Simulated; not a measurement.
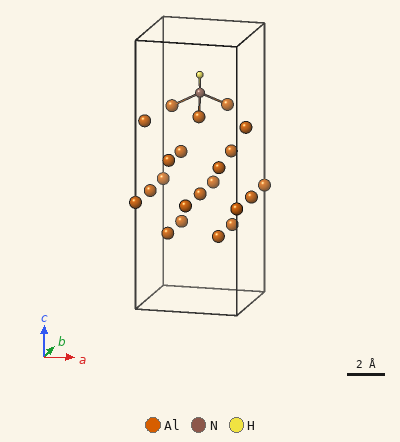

*The structure as given in the input (ball-and-stick view of the cell of the calculation, with the vacuum cut short, seen slightly off an axis). An atom can appear more than once, as a periodic image.*

Run report: Al$_{16}$HN, molecular dynamics (part 1 of 2)

System: Al$_{16}$HN (slab, 18 atoms in the cell).
Method: DFT r2SCAN, scalar-relativistic, plane waves, PAW, no spin polarisation.

One setting was made poor on purpose. The input holds or restrains some coordinates. It belongs to a series of runs on one base structure; here: dynamics from the start.

**Input**
```yaml
accuracy: low
crystal:
  lattice:
    - [5.727565, 0.0, 0.0]
    - [0.0, 5.727565, 0.0]
    - [0.0, 0.0, 17.075]
  atoms:
    - { symbol: Al, position: [0.25, 0.25, 0.0585652] }
    - { symbol: Al, position: [0.75, 0.25, 0.0585652] }
    - { symbol: Al, position: [0.25, 0.75, 0.0585652] }
    - { symbol: Al, position: [0.75, 0.75, 0.0585652] }
    - { symbol: Al, position: [-0.00066106, 0.00163312, 0.17384222] }
    - { symbol: Al, position: [0.4950806, -0.00528555, 0.17359508] }
    - { symbol: Al, position: [0.00641316, 0.50604033, 0.17345936] }
    - { symbol: Al, position: [0.50199435, 0.49891969, 0.17386581] }
    - { symbol: Al, position: [0.26289106, 0.23695375, 0.29944428] }
    - { symbol: Al, position: [0.75458632, 0.25391114, 0.28453321] }
    - { symbol: Al, position: [0.24499242, 0.7441479, 0.2884451] }
    - { symbol: Al, position: [0.73748554, 0.76221071, 0.29946985] }
    - { symbol: Al, position: [0.09585774, -0.03770479, 0.41878398] }
    - { symbol: Al, position: [0.60568696, 0.10436022, 0.42267406] }
    - { symbol: Al, position: [-0.03637137, 0.46284291, 0.40525584] }
    - { symbol: Al, position: [0.46331491, 0.59467479, 0.41883276] }
    - { symbol: "N", position: [0.3928125, 0.89179031, 0.47295005] }
    - { symbol: H, position: [0.39062676, 0.88974433, 0.53255806] }
basis:
  ecutwfc: 500.0
kpoints:
  mp_grid: { grid: [3, 3, 1] }
hamiltonian:
  xc: r2scan
scf:
  occupations: { method: fermi_dirac, width: 0.15 }
  lower_state_search: "off"
  max_iter: 85
md:
  timestep: 0.75
  n_steps: 70
  ensemble: nvt_langevin
  temperature: 900.0
  initial_velocities: maxwell_boltzmann
  seed: 375914
  friction: 0.5
  constraints: [{ sites: [0, 1, 2, 3] }]
```

Hardware: 2 threads of AMD EPYC (Zen 3), 16 GiB of memory available, shared host.

Command:
```bash
dft run input.yaml --threads 2 --pin off --max-ram 5120MiB --backend cpu --events-out ev --progress --plain --runs-dir out
```

**Output**
```
Warning: md: disabling space-group detection — thermal motion breaks the input geometry's symmetry, so no spatial operation reduces the k-mesh or symmetrises the density; time reversal is kept, so that k and −k are solved as one point where they differ and the mesh holds both, and exact exchange and, on two spinor components, a DFT+U term hold to it where the run has them: on two components no moment then forms, and a state that bears one, which a typed moment (crystal.atoms[].spin; refused beside efield: under a hybrid functional) reaches, can lie lower, under hf by electronvolts; crystal.symmetry.detect: false (a key that needs symmetry detection or time reversal refuses this as the deck is read) with time_reversal: false beside it drops time reversal too
settings of this run that can trade accuracy for cost: accuracy: low. Do not mix this run's numbers with those of runs without the same settings; the input reference describes each key
band count auto-derived: 47 (N_el = 54.0; filled up to band 27; 45 by the electrons, moments and atoms)
Engine: dft, x86_64-unknown-linux-gnu
Pseudopotentials: kind: paw
Pseudopotential: Al, paw, valence charge 3, recommended cutoff 500 eV (meta_gga), Al.paw
Pseudopotential: N, paw, valence charge 5, recommended cutoff 500 eV (meta_gga), N.paw
Pseudopotential: H, paw, valence charge 1, recommended cutoff 500 eV (meta_gga), H.paw
Functional definition: r2SCAN
  parameter k0 = 0.174
  parameter k1 = 0.065
  parameter a1 = 4.9479
  exchange = r2scan_x(k0 = k0, k1 = k1, a1 = a1)
  correlation = r2scan_c
Crystal: 18 atoms, lattice volume = 560.145 Å³
Basis set: ecut = 500 eV, 14227 PW (Γ), exchange–correlation on 135×135×375 points (27 copies of the dense FFT grid, shifted against one another)
Bands: 47, of which v1, the nominal top of the filled ones, is band 27 counted from 1 (26 counted from 0)
Symmetry: 1 space group operations
k-points: 5 of 9 (time reversal used)
Non-local potential: Al, projectors of the file, l = 0: 2, l = 1: 2, l = 2: 1
Non-local potential: N, projectors of the file, l = 0: 2, l = 1: 2, l = 2: 1
Non-local potential: H, projectors of the file, l = 0: 2, l = 1: 1
PAW form: soft (Blöchl's): semilocal exchange-correlation on the pseudo side does not see the compensation charge
PAW frozen core: Al, regenerated for the run's functional (the file was generated under x = pbe(κ = 0.804, μ = 0.2195149727645171), c = pbe(β = 0.06672455060314922))
PAW frozen core: N, regenerated for the run's functional (the file was generated under x = pbe(κ = 0.804, μ = 0.2195149727645171), c = pbe(β = 0.06672455060314922))
PAW one-centre angular grid: Al, 302 points (default); XC on 160 Gauss nodes
PAW one-centre angular grid: N, 302 points (default); XC on 160 Gauss nodes
PAW one-centre angular grid: H, 302 points (default); XC on 160 Gauss nodes
Initial density: superposition of atomic densities (neutral atoms: chi_scale 0, normalization atom), corrected by the library's trained network
Initial wavefunctions: pseudopotential atomic-orbital guess
Functional: x = r2scan, c = r2scan; τ floored in thin density (d = 2e-4 eV/Å³)
SCF iter   1: F=-9044.425677 eV  HF=-9045.162971 eV  |F-HF|=7.37e-1  |Δ(HF+E_count)|=         —  Δρ=3.93e-3  dr2=9.54e-1  dr2_τ=2.04e-1  ethr=1.77e-3  ⟨swp⟩=15.4  Hψ=1841  notcnv=0
preconditioner: auto → LDOS  [metal: Δε(μ)=0.179 eV  Ē_g=7.182 eV  σ=0.150 eV  W_gap=0.28  n_scr=66 (ndim 8)  ℏωp=11.3 eV  f_vac=0.359  D(μ)=4.96/eV (n_scr^D=18)  β→1.0]
SCF iter   2: F=-9045.145625 eV  HF=-9045.237233 eV  |F-HF|=9.16e-2  |Δ(HF+E_count)|=   7.43e-2  Δρ=1.67e-3  dr2=1.06e-1  dr2_τ=6.29e-4  ethr=1.77e-3  ⟨swp⟩=3.4  Hψ=390  notcnv=0
SCF iter   3: F=-9045.232008 eV  HF=-9045.233347 eV  |F-HF|=1.34e-3  |Δ(HF+E_count)|=   3.89e-3  Δρ=5.38e-4  dr2=2.85e-3  dr2_τ=1.15e-4  ethr=1.97e-4  ⟨swp⟩=2.0  Hψ=461  notcnv=0
SCF iter   4: F=-9045.233094 eV  HF=-9045.233499 eV  |F-HF|=4.05e-4  |Δ(HF+E_count)|=   1.52e-4  Δρ=2.79e-4  dr2=5.67e-4  dr2_τ=6.53e-5  ethr=5.28e-6  ⟨swp⟩=2.0  Hψ=393  notcnv=0
SCF iter   5: F=-9045.233418 eV  HF=-9045.233420 eV  |F-HF|=2.17e-6  |Δ(HF+E_count)|=   7.93e-5  Δρ=5.48e-5  dr2=1.58e-5  dr2_τ=3.71e-6  ethr=1.05e-6  ⟨swp⟩=2.2  Hψ=392  notcnv=0
SCF iter   6: F=-9045.233367 eV  HF=-9045.233367 eV  |F-HF|=1.01e-7  |Δ(HF+E_count)|=   5.32e-5  Δρ=1.38e-5  dr2=1.17e-6  dr2_τ=1.40e-7  ethr=2.93e-8  ⟨swp⟩=2.0  Hψ=380  notcnv=0
SCF iter   7: F=-9045.233368 eV  HF=-9045.233368 eV  |F-HF|=2.02e-8  |Δ(HF+E_count)|=   6.47e-7  Δρ=3.63e-6  dr2=9.23e-8  dr2_τ=4.22e-9  ethr=2.17e-9  ⟨swp⟩=2.0  Hψ=395  notcnv=0
SCF iter   8: F=-9045.233368 eV  HF=-9045.233368 eV  |F-HF|=7.50e-9  |Δ(HF+E_count)|=   6.68e-8  Δρ=8.47e-7  dr2=5.41e-9  dr2_τ=7.36e-11  ethr=3.33e-11  ⟨swp⟩=6.0  Hψ=835  notcnv=0
SCF 1 converged in 8 iterations: F = -9045.233368 eV  dr2 = 5.41e-9
  greatest PAW one-centre occupation: 0.802 electrons in one spin orbital (limit 2), on the N atom at site 16 (counted from 0), in its partial waves of l = 0
md step     0: t =     0.00 fs  T =   900.0 K  F+E_penalty+E_count = -9045.23336765 eV  E_kin = 1.628676 eV  (8 SCF iters)
Initial density: handed on by an earlier stage of this run
Initial wavefunctions: those handed on with the density
iter 1 solved again at ethr=2.53e-6 eV; its pass at ethr=3.10e-3 eV (dr2=1.37e-3 eV) is discarded
SCF iter   1: F=-9045.230576 eV  HF=-9045.229880 eV  |F-HF|=6.96e-4  |Δ(HF+E_count)|=         —  Δρ=6.06e-4  dr2=1.37e-3  dr2_τ=7.13e-4  ethr=2.53e-6  ⟨swp⟩=2.0  Hψ=1394  notcnv=0
preconditioner: auto → LDOS  [metal: Δε(μ)=0.166 eV  Ē_g=7.170 eV  σ=0.150 eV  W_gap=0.26  n_scr=66 (ndim 8)  ℏωp=11.3 eV  f_vac=0.356  D(μ)=5.06/eV (n_scr^D=18)  β→1.0]
SCF iter   2: F=-9045.231045 eV  HF=-9045.231264 eV  |F-HF|=2.19e-4  |Δ(HF+E_count)|=   1.38e-3  Δρ=1.49e-4  dr2=3.16e-4  dr2_τ=5.75e-6  ethr=2.53e-6  ⟨swp⟩=2.0  Hψ=480  notcnv=0
SCF iter   3: F=-9045.231196 eV  HF=-9045.231206 eV  |F-HF|=1.02e-5  |Δ(HF+E_count)|=   5.83e-5  Δρ=4.15e-5  dr2=1.99e-5  dr2_τ=5.90e-7  ethr=5.85e-7  ⟨swp⟩=2.0  Hψ=382  notcnv=0
SCF iter   4: F=-9045.231203 eV  HF=-9045.231203 eV  |F-HF|=2.11e-7  |Δ(HF+E_count)|=   3.12e-6  Δρ=9.17e-6  dr2=5.11e-7  dr2_τ=5.81e-8  ethr=3.69e-8  ⟨swp⟩=2.0  Hψ=395  notcnv=0
SCF iter   5: F=-9045.231149 eV  HF=-9045.231149 eV  |F-HF|=4.77e-8  |Δ(HF+E_count)|=   5.35e-5  Δρ=3.53e-6  dr2=7.44e-8  dr2_τ=1.15e-8  ethr=9.46e-10  ⟨swp⟩=2.0  Hψ=394  notcnv=0
SCF iter   6: F=-9045.231149 eV  HF=-9045.231149 eV  |F-HF|=1.12e-9  |Δ(HF+E_count)|=   8.77e-9  Δρ=6.07e-7  dr2=3.23e-9  dr2_τ=4.86e-10  ethr=3.33e-11  ⟨swp⟩=5.4  Hψ=823  notcnv=0
SCF 2 converged in 6 iterations: F = -9045.231149 eV  dr2 = 3.23e-9
  greatest PAW one-centre occupation: 0.803 electrons in one spin orbital (limit 2), on the N atom at site 16 (counted from 0), in its partial waves of l = 0
md step     1: t =     0.75 fs  T =   598.7 K  F+E_penalty+E_count = -9045.23114922 eV  E_kin = 1.083412 eV  (6 SCF iters)
[... from here on the SCF iterations and repeated set-up lines of each step are left out, up to the last step ...]
md step     2: t =     1.50 fs  T =   486.3 K  F+E_penalty+E_count = -9045.22158510 eV  E_kin = 0.880043 eV  (6 SCF iters)
md step     3: t =     2.25 fs  T =   613.1 K  F+E_penalty+E_count = -9045.20284964 eV  E_kin = 1.109446 eV  (6 SCF iters)
md step     4: t =     3.00 fs  T =   580.5 K  F+E_penalty+E_count = -9045.19109318 eV  E_kin = 1.050527 eV  (6 SCF iters)
md step     5: t =     3.75 fs  T =   969.9 K  F+E_penalty+E_count = -9045.18837345 eV  E_kin = 1.755123 eV  (6 SCF iters)
md step     6: t =     4.50 fs  T =   962.4 K  F+E_penalty+E_count = -9045.18778969 eV  E_kin = 1.741584 eV  (5 SCF iters)
md step     7: t =     5.25 fs  T =   764.5 K  F+E_penalty+E_count = -9045.17921200 eV  E_kin = 1.383513 eV  (5 SCF iters)
md step     8: t =     6.00 fs  T =  1214.7 K  F+E_penalty+E_count = -9045.15705425 eV  E_kin = 2.198136 eV  (5 SCF iters)
md step     9: t =     6.75 fs  T =   941.0 K  F+E_penalty+E_count = -9045.12497156 eV  E_kin = 1.702828 eV  (5 SCF iters)
md step    10: t =     7.50 fs  T =   975.6 K  F+E_penalty+E_count = -9045.09774434 eV  E_kin = 1.765546 eV  (6 SCF iters)
md step    11: t =     8.25 fs  T =   769.4 K  F+E_penalty+E_count = -9045.08653499 eV  E_kin = 1.392283 eV  (5 SCF iters)
md step    12: t =     9.00 fs  T =   668.9 K  F+E_penalty+E_count = -9045.06440300 eV  E_kin = 1.210467 eV  (5 SCF iters)
md step    13: t =     9.75 fs  T =   955.4 K  F+E_penalty+E_count = -9045.05720897 eV  E_kin = 1.728892 eV  (6 SCF iters)
md step    14: t =    10.50 fs  T =  1209.0 K  F+E_penalty+E_count = -9045.03087673 eV  E_kin = 2.187903 eV  (5 SCF iters)
md step    15: t =    11.25 fs  T =   918.4 K  F+E_penalty+E_count = -9044.99140907 eV  E_kin = 1.661930 eV  (5 SCF iters)
md step    16: t =    12.00 fs  T =   965.8 K  F+E_penalty+E_count = -9044.94501162 eV  E_kin = 1.747834 eV  (5 SCF iters)
md step    17: t =    12.75 fs  T =   609.7 K  F+E_penalty+E_count = -9044.88446230 eV  E_kin = 1.103314 eV  (5 SCF iters)
md step    18: t =    13.50 fs  T =   994.7 K  F+E_penalty+E_count = -9044.79179661 eV  E_kin = 1.800071 eV  (5 SCF iters)
md step    19: t =    14.25 fs  T =   712.9 K  F+E_penalty+E_count = -9044.70987039 eV  E_kin = 1.290146 eV  (5 SCF iters)
md step    20: t =    15.00 fs  T =   693.0 K  F+E_penalty+E_count = -9044.69779689 eV  E_kin = 1.254076 eV  (6 SCF iters)
md step    21: t =    15.75 fs  T =   745.7 K  F+E_penalty+E_count = -9044.69734775 eV  E_kin = 1.349422 eV  (6 SCF iters)
md step    22: t =    16.50 fs  T =   728.1 K  F+E_penalty+E_count = -9044.68871651 eV  E_kin = 1.317519 eV  (6 SCF iters)
md step    23: t =    17.25 fs  T =   997.9 K  F+E_penalty+E_count = -9044.72639229 eV  E_kin = 1.805781 eV  (5 SCF iters)
md step    24: t =    18.00 fs  T =   691.0 K  F+E_penalty+E_count = -9044.78709955 eV  E_kin = 1.250483 eV  (5 SCF iters)
md step    25: t =    18.75 fs  T =   749.2 K  F+E_penalty+E_count = -9044.81764043 eV  E_kin = 1.355864 eV  (5 SCF iters)
md step    26: t =    19.50 fs  T =  1120.8 K  F+E_penalty+E_count = -9044.79035347 eV  E_kin = 2.028191 eV  (5 SCF iters)
md step    27: t =    20.25 fs  T =  1027.8 K  F+E_penalty+E_count = -9044.76619515 eV  E_kin = 1.860036 eV  (5 SCF iters)
md step    28: t =    21.00 fs  T =  1249.7 K  F+E_penalty+E_count = -9044.80861330 eV  E_kin = 2.261484 eV  (5 SCF iters)
md step    29: t =    21.75 fs  T =  1084.1 K  F+E_penalty+E_count = -9044.85712636 eV  E_kin = 1.961793 eV  (5 SCF iters)
md step    30: t =    22.50 fs  T =  1080.5 K  F+E_penalty+E_count = -9044.88822521 eV  E_kin = 1.955285 eV  (6 SCF iters)
md step    31: t =    23.25 fs  T =  1068.0 K  F+E_penalty+E_count = -9044.90408561 eV  E_kin = 1.932614 eV  (6 SCF iters)
md step    32: t =    24.00 fs  T =   860.2 K  F+E_penalty+E_count = -9044.91325135 eV  E_kin = 1.556693 eV  (5 SCF iters)
md step    33: t =    24.75 fs  T =   583.2 K  F+E_penalty+E_count = -9044.89906513 eV  E_kin = 1.055461 eV  (5 SCF iters)
md step    34: t =    25.50 fs  T =   614.7 K  F+E_penalty+E_count = -9044.88545690 eV  E_kin = 1.112469 eV  (5 SCF iters)
md step    35: t =    26.25 fs  T =   578.2 K  F+E_penalty+E_count = -9044.86849496 eV  E_kin = 1.046326 eV  (5 SCF iters)
md step    36: t =    27.00 fs  T =   862.1 K  F+E_penalty+E_count = -9044.85471591 eV  E_kin = 1.560039 eV  (5 SCF iters)
md step    37: t =    27.75 fs  T =   953.1 K  F+E_penalty+E_count = -9044.86853625 eV  E_kin = 1.724831 eV  (5 SCF iters)
md step    38: t =    28.50 fs  T =  1011.2 K  F+E_penalty+E_count = -9044.88280617 eV  E_kin = 1.829913 eV  (5 SCF iters)
md step    39: t =    29.25 fs  T =  1030.4 K  F+E_penalty+E_count = -9044.87593602 eV  E_kin = 1.864685 eV  (5 SCF iters)
md step    40: t =    30.00 fs  T =   969.1 K  F+E_penalty+E_count = -9044.86818306 eV  E_kin = 1.753766 eV  (6 SCF iters)
md step    41: t =    30.75 fs  T =   832.9 K  F+E_penalty+E_count = -9044.85428420 eV  E_kin = 1.507228 eV  (5 SCF iters)
md step    42: t =    31.50 fs  T =   737.0 K  F+E_penalty+E_count = -9044.84121221 eV  E_kin = 1.333687 eV  (5 SCF iters)
md step    43: t =    32.25 fs  T =   874.5 K  F+E_penalty+E_count = -9044.82517682 eV  E_kin = 1.582484 eV  (5 SCF iters)
md step    44: t =    33.00 fs  T =   871.5 K  F+E_penalty+E_count = -9044.77723126 eV  E_kin = 1.577161 eV  (5 SCF iters)
md step    45: t =    33.75 fs  T =   773.0 K  F+E_penalty+E_count = -9044.69996209 eV  E_kin = 1.398857 eV  (5 SCF iters)
md step    46: t =    34.50 fs  T =   740.8 K  F+E_penalty+E_count = -9044.67921259 eV  E_kin = 1.340614 eV  (5 SCF iters)
md step    47: t =    35.25 fs  T =   769.5 K  F+E_penalty+E_count = -9044.70576242 eV  E_kin = 1.392491 eV  (5 SCF iters)
md step    48: t =    36.00 fs  T =  1059.9 K  F+E_penalty+E_count = -9044.70145048 eV  E_kin = 1.917991 eV  (5 SCF iters)
md step    49: t =    36.75 fs  T =  1194.4 K  F+E_penalty+E_count = -9044.76090717 eV  E_kin = 2.161459 eV  (6 SCF iters)
md step    50: t =    37.50 fs  T =  1123.4 K  F+E_penalty+E_count = -9044.78462886 eV  E_kin = 2.032914 eV  (13 SCF iters)
md step    51: t =    38.25 fs  T =  1017.5 K  F+E_penalty+E_count = -9044.76051695 eV  E_kin = 1.841397 eV  (6 SCF iters)
md step    52: t =    39.00 fs  T =   923.0 K  F+E_penalty+E_count = -9044.79369842 eV  E_kin = 1.670261 eV  (5 SCF iters)
md step    53: t =    39.75 fs  T =  1131.4 K  F+E_penalty+E_count = -9044.81246549 eV  E_kin = 2.047441 eV  (5 SCF iters)
md step    54: t =    40.50 fs  T =   961.9 K  F+E_penalty+E_count = -9044.81470139 eV  E_kin = 1.740732 eV  (5 SCF iters)
md step    55: t =    41.25 fs  T =  1031.7 K  F+E_penalty+E_count = -9044.83657426 eV  E_kin = 1.867047 eV  (6 SCF iters)
md step    56: t =    42.00 fs  T =  1084.9 K  F+E_penalty+E_count = -9044.82839853 eV  E_kin = 1.963285 eV  (6 SCF iters)
md step    57: t =    42.75 fs  T =  1388.3 K  F+E_penalty+E_count = -9044.80728216 eV  E_kin = 2.512408 eV  (6 SCF iters)
md step    58: t =    43.50 fs  T =  1697.3 K  F+E_penalty+E_count = -9044.82862998 eV  E_kin = 3.071547 eV  (6 SCF iters)
md step    59: t =    44.25 fs  T =  1253.3 K  F+E_penalty+E_count = -9044.83462362 eV  E_kin = 2.268034 eV  (5 SCF iters)
md step    60: t =    45.00 fs  T =   859.0 K  F+E_penalty+E_count = -9044.83333851 eV  E_kin = 1.554525 eV  (6 SCF iters)
md step    61: t =    45.75 fs  T =   896.4 K  F+E_penalty+E_count = -9044.82928722 eV  E_kin = 1.622093 eV  (5 SCF iters)
md step    62: t =    46.50 fs  T =   969.1 K  F+E_penalty+E_count = -9044.82909986 eV  E_kin = 1.753770 eV  (6 SCF iters)
md step    63: t =    47.25 fs  T =   633.3 K  F+E_penalty+E_count = -9044.81301069 eV  E_kin = 1.146105 eV  (5 SCF iters)
md step    64: t =    48.00 fs  T =   641.6 K  F+E_penalty+E_count = -9044.80099276 eV  E_kin = 1.161026 eV  (5 SCF iters)
```

Run time: the r2SCAN dynamics run behind this (18 atoms in its input) took 18 min (wall time) on 2 threads of AMD EPYC 7R43 (Zen 3). The machine was shared, and the program was a development build.
